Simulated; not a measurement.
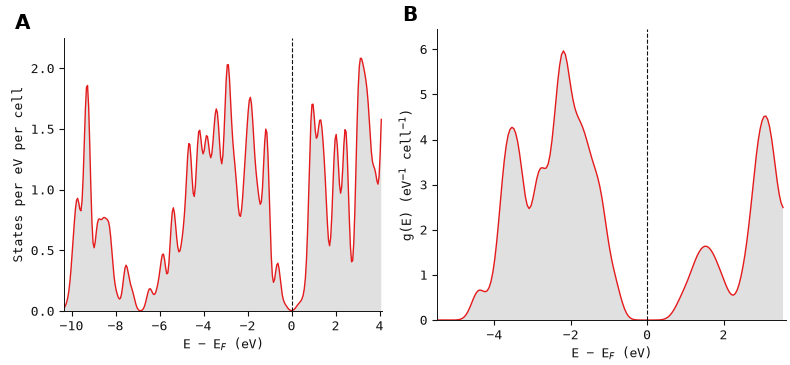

Two computed total densities of states (energies from the Fermi level, put mid-gap where there is a gap; curves built from the levels of the k mesh are broadened by Gaussians of 0.3 to 0.4 eV).

**Match each plot to its system.**
1. SrTe2Pb, space group P4/mmm, 4 atoms in the cell; HSE06, the program
2. TePb, space group Fm-3m, 2 atoms in the cell, rocksalt type, hydrostatic strain −5.4%; r2SCAN, the program

A is 2 (TePb: gap 0.6 eV, 2 atoms in the cell); B is 1 (SrTe2Pb: gap 1.6 eV, 4 atoms in the cell).

Run time: one of the runs behind this, the HSE06 single point (4 atoms in its input), took 3.4 min on 2 threads (processor not recorded). The program was a development build.
